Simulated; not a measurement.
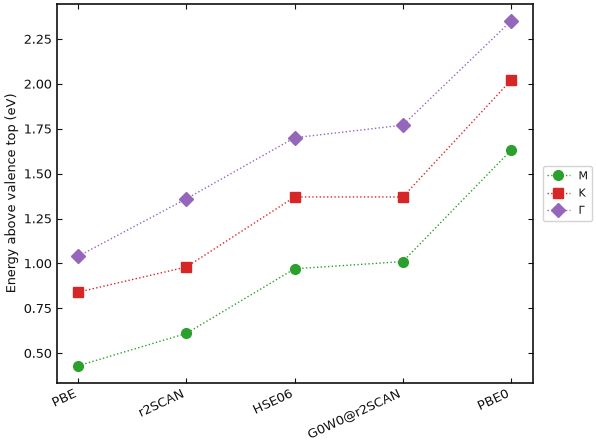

Lowest conduction level at each named k point, counted from the valence-band top at Γ, by several methods on one cell of hexagonal-diamond (lonsdaleite-type) Si, space group P6_3/mmc (No. 194), 4 atoms in the cell, relaxed with r2SCAN; a = 3.832 Å, c = 6.341 Å (hexagonal axes). All runs are without spin-orbit coupling and carry no moments.

| method | program | M (eV) | K (eV) | Γ (eV) |
| --- | --- | --- | --- | --- |
| PBE | unnamed code | 0.43 | 0.84 | 1.04 |
| r2SCAN | unnamed code | 0.61 | 0.98 | 1.36 |
| HSE06 | unnamed code | 0.97 | 1.37 | 1.70 |
| G0W0@r2SCAN | unnamed code | 1.01 | 1.37 | 1.77 |
| PBE0 | unnamed code | 1.63 | 2.02 | 2.35 |

Q: Estimate the G0W0@PBE values. It was run as: PBE, built-in PAW set, 6×6×2 k mesh, 420 eV cutoff, fixed occupations, G0W0 with empty bands 336, screening cutoff 150 eV and frequency treatment contour deformation.

A: It starts from PBE, whose row gives 0.43 eV at M. G0W0@PBE gives 0.90 eV at M, 1.28 eV at K and 1.62 eV at Γ, which is +0.47 eV from PBE at M.

Q: Does G0W0@PBE shift these levels rigidly from PBE?

A: The shifts are +0.47 eV at M, +0.44 eV at K and +0.58 eV at Γ, and at points that aren't plotted +0.61 eV (A), +0.50 eV (L) and +0.58 eV (H): over the named points that both runs hold, a spread of 0.17 eV on a mean of 0.53 eV, so one shift describes them only roughly.

Q: How do the methods rank at M?

A: From low to high: PBE 0.43, r2SCAN 0.61, G0W0@PBE 0.90, HSE06 0.97, G0W0@r2SCAN 1.01, PBE0 1.63 eV. Too close to rank are G0W0@PBE against HSE06 (different meshes) and HSE06 against G0W0@r2SCAN (different meshes and cutoffs).

Settings. PBE: built-in PAW set, 12×12×4 k mesh, 420 eV cutoff, Fermi-Dirac smearing of 0.02 eV. r2SCAN: built-in PAW set, 12×12×4 k mesh, 500 eV cutoff, fixed occupations. HSE06: built-in PAW set, 6×6×4 k mesh, 420 eV cutoff, fixed occupations. G0W0@r2SCAN: r2SCAN, built-in PAW set, 6×6×2 k mesh, 500 eV cutoff, fixed occupations, G0W0 with empty bands 303, screening cutoff 140 eV and frequency treatment contour deformation. PBE0: built-in PAW set, 6×6×4 k mesh, 420 eV cutoff, fixed occupations.

These are six of the 10 methods that were run on this cell. The cell was built by a generator and needn't be a form met in nature. r2SCAN, HSE06, G0W0@r2SCAN and PBE0: the PAW data sets were made with another functional. LDA, GGA and most meta-GGA functionals understate gaps. G0W0@PBE and G0W0@r2SCAN: the k mesh is coarse, so the values aren't converged. HSE06 and PBE0: the k mesh is thin for exact exchange. G0W0@PBE: the GW screening of so narrow a gap isn't settled on this k mesh. The GW runs differ in bands or cutoffs. The GW values are at finite bands, cutoffs and mesh, short of the basis limit.

Cost: 6 timed runs behind this (inputs of 4 atoms) took 1.4 s to 2.3 min of wall time each (median 17 s), on 2 to 4 threads of various AMD EPYC and Arm Neoverse processors (where recorded), plus one NVIDIA H100 GPU for one of the runs. Of these: PBE single point, 1.4 s on 4 threads; r2SCAN single point, 3.3 s on 4 threads; PBE0 single point, 23 s on 4 threads; HSE06 single point, 42 s on 4 threads. Launch command of the longest: `dft run input.yaml --threads 2 --pin off --max-ram 3686MiB --backend cpu --events-out ev --progress --plain --runs-dir out`. This isn't a like-for-like benchmark. Some hosts were shared with other jobs. The program was a development build.
